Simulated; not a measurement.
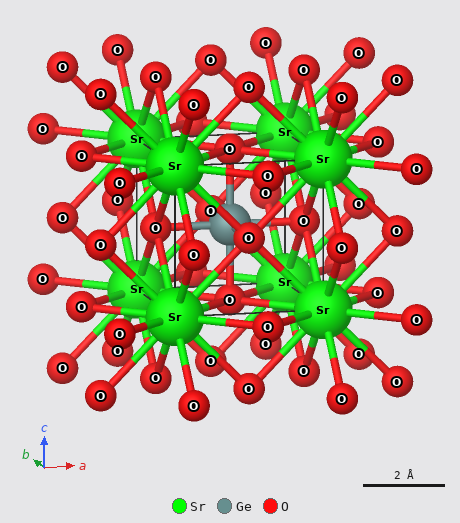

Reference structure: crystalline SrGeO3 (built on the cubic perovskite type) at its r2SCAN-relaxed geometry. A ball-and-stick model of the cell of the calculation, seen slightly off an axis.

The calculation used an electronic-structure code, DFT, PBE, plane waves, PAW. Set-up: plane-wave cutoff 420 eV; k-point mesh 6 × 6 × 6; occupations fermi dirac; smearing width 0.02 eV; no spin polarisation.

The variant: The cell is strained by +0.4 % along c and −0.5 % across it (volume −0.6 %). The atoms and the free axis were relaxed with r2SCAN under that strain, and this is a single point on that geometry.

Input
```yaml
crystal:
  lattice:
    - [3.7838054986, 0.0, 0.0]
    - [0.0, 3.7838054986, 0.0]
    - [0.0, 0.0, 3.8173914357]
  atoms:
    - { symbol: Sr, position: [0.0, 0.0, 0.0] }
    - { symbol: Ge, position: [0.5, 0.5, 0.5] }
    - { symbol: O, position: [0.5, 0.5, 0.0] }
    - { symbol: O, position: [0.5, 0.0, 0.5] }
    - { symbol: O, position: [0.0, 0.5, 0.5] }
kpoints:
  mp_grid: { grid: [6, 6, 6] }
  band_path:
    path: [[0.0, 0.0, 0.0], [0.0, 0.5, 0.0], [0.5, 0.5, 0.0], [0.5, 0.5, 0.5]]
    npoints: 1
hamiltonian:
  xc: pbe
scf:
  occupations: { method: fermi_dirac, width: 0.02 }
  n_extra_bands: 5
output:
  forces: true
  stress: true
  eigenvalues: true
```

Launched with:
```bash
dft run input.yaml --threads 4 --pin off --max-ram 4608MiB --backend cpu --events-out ev --progress --plain --runs-dir out
```

Question: What is the effect?

Answer: It costs 3.6 meV per atom. Pressure: 7.0 GPa before, 8.2 GPa after. The principal stresses (compression positive) are 6.9 GPa along c and 8.9 GPa across it. All forces vanish by symmetry. Some distances before and after: O–Sr 2.689 → 2.676 to 2.687 Å, Ge–O 1.901 → 1.892 to 1.909 Å. The space group (tolerance 0.01 Å) goes from Pm-3m (No. 221) to P4/mmm (No. 123).

Of two timed runs behind this (PBE single point; inputs of 5 atoms), the shorter took 2 s of wall time and the longer 2.9 s, on 4 threads of AMD EPYC (Zen 3). The hosts were shared, and the program was a development build.
